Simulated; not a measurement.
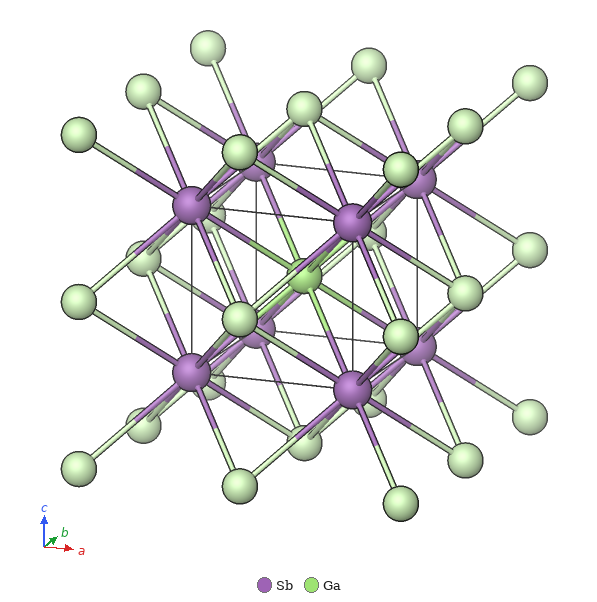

The image is a ball-and-stick drawing of a crystal, viewed slightly off an axis. Atoms at the boundary of the simulation cell (the box) are drawn once for each face, edge or corner they touch. The first bonded neighbours in the surrounding cells are also shown, in fainter colours.

The input file of the run:
```yaml
crystal:
  lattice:
    - [3.377145, 0.0, 0.0]
    - [0.0, 3.377145, 0.0]
    - [0.0, 0.0, 3.377145]
  atoms:
    - { symbol: Sb, position: [0.0, 0.0, 0.0] }
    - { symbol: Ga, position: [0.5, 0.5, 0.5] }
kpoints:
  mp_grid: { grid: [3, 3, 3], shift: [0, 0, 0] }
magnetization:
  noncollinear: true
  spin_orbit: true
scf:
  occupations: { method: gaussian, width: 0.1397 }
hamiltonian:
  pseudopotentials: { kind: paw_fr }
  xc: hse06
basis:
  ecutwfc: 420
  fft_grid_basis: typed
output:
  forces: true
  stress: true
  eigenvalues: true
  bader: true
  populations: true
  elf: true
  write_potential: true
  volumetric_format: npy
  dos:
    e_range: [-12, 8]
    de: 0.05
    projected: { site_lists: { Ga: [Ga], Sb: [Sb] } }
    method: { smearing: { sigma: 0.1, scheme: gaussian } }
```

Computational set-up: unnamed code, DFT, PAW plane waves, HSE06, spin-orbit, E_cut = 420 eV, 3×3×3 k-mesh, Gaussian smearing of 0.14 eV, no moments seeded, so the run stays non-magnetic, spinor wavefunctions. The pressure of the cell is 20 GPa.

How charged are the atoms, by the Bader scheme?

Ga +0.12 e; Sb -0.12 e. Little charge moves, as in a metallic or covalent solid.

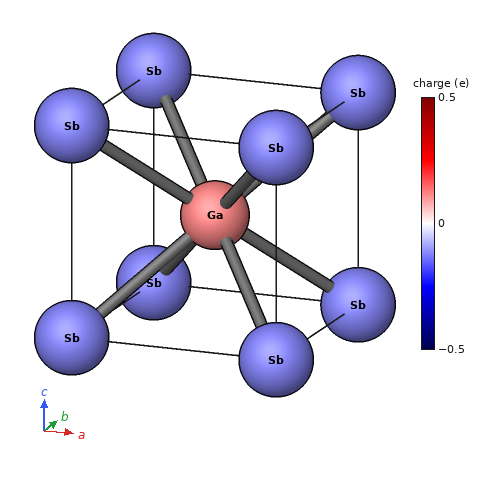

The atoms coloured by those charges.

Shown is a generated cell, made by putting these elements into a known structure type (the compound may or may not exist in this form), as it stood before any relaxation. An electronic-structure calculation with the program was run on it.

At this level of theory the cell isn't at rest (compressed, at 20 GPa), so its distances can differ from those at equilibrium, the more so the softer the solid.

The run behind this (2 atoms in its input) took 32 s of wall time on 2 threads (processor not recorded). The program was a development build.
